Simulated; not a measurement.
```
Y Fe Cu O
1.0
     7.30770    0.00000    0.00000
     0.00000    7.30770    0.00000
     0.00000    0.00000    7.30770
Y Fe Cu O
2 8 6 24
Direct
  0.00000 0.00000 0.00000
  0.50000 0.50000 0.50000
  0.25000 0.25000 0.25000
  0.75000 0.75000 0.75000
  0.25000 0.25000 0.75000
  0.75000 0.75000 0.25000
  0.75000 0.25000 0.25000
  0.25000 0.75000 0.75000
  0.25000 0.75000 0.25000
  0.75000 0.25000 0.75000
  0.50000 0.00000 0.00000
  0.00000 0.50000 0.50000
  0.00000 0.50000 0.00000
  0.50000 0.00000 0.50000
  0.00000 0.00000 0.50000
  0.50000 0.50000 0.00000
  0.00000 0.30018 0.17660
  0.50000 0.80018 0.67660
  0.00000 0.69982 0.17660
  0.50000 0.19982 0.67660
  0.50000 0.19982 0.32340
  0.00000 0.69982 0.82340
  0.00000 0.30018 0.82340
  0.50000 0.80018 0.32340
  0.17660 0.00000 0.30018
  0.67660 0.50000 0.80018
  0.17660 0.00000 0.69982
  0.67660 0.50000 0.19982
  0.32340 0.50000 0.19982
  0.82340 0.00000 0.69982
  0.82340 0.00000 0.30018
  0.32340 0.50000 0.80018
  0.30018 0.17660 0.00000
  0.80018 0.67660 0.50000
  0.69982 0.17660 0.00000
  0.19982 0.67660 0.50000
  0.19982 0.32340 0.50000
  0.69982 0.82340 0.00000
  0.30018 0.82340 0.00000
  0.80018 0.32340 0.50000
```

Space group Im-3; computed pressure about −2 GPa in this cell; spin-polarised.

Method: DFT, r2SCAN, plane-wave PAW, default files, scalar-relativistic.

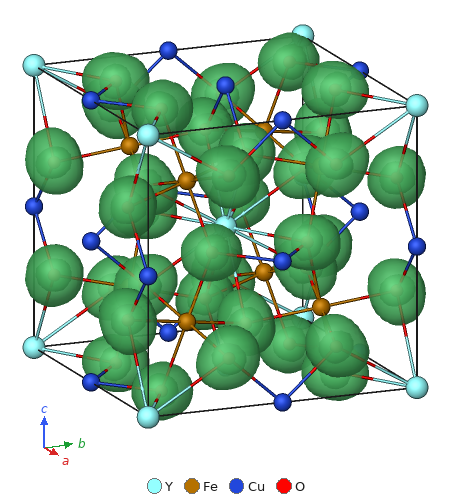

YFe4Cu3O12. Isosurface of the ELF at 0.75 (green), seen at an oblique angle. Core shells and regions of very low density are left out. Sticks mark near contacts.

Describe the localisation domains.

The surface consists of 24 regions wrapped around O (the valence shell of each), counted in one cell of 40 atoms. Regions shared between cells count once.

Values along some short contacts:
Fe–O (1.94 Å): the ELF peaks at about 0.80 in the valence shell of O, 0.6 Å from its nucleus, and is about 0.20 at the midpoint; no shared electron pair shows on this line. Cu–O (1.95 Å): the ELF peaks at about 0.85 in the valence shell of O, 0.6 Å from its nucleus, and is about 0.25 at the midpoint (no localised pair shows between them).

Metal or insulator at this level of theory?

It has no gap at the Fermi level in this calculation; for some compounds with open d or f shells that is a failure of the functional, or of the magnetic order tried, and not a property.

The run behind this (20 atoms in its input) took 2.2 min (wall time) on 4 threads of Arm Neoverse V1. Command: `dft run input.yaml --threads 4 --pin off --max-ram 8192MiB --backend cpu --events-out ev --progress --plain --runs-dir out`. The host was shared with other jobs. The program was a development build.
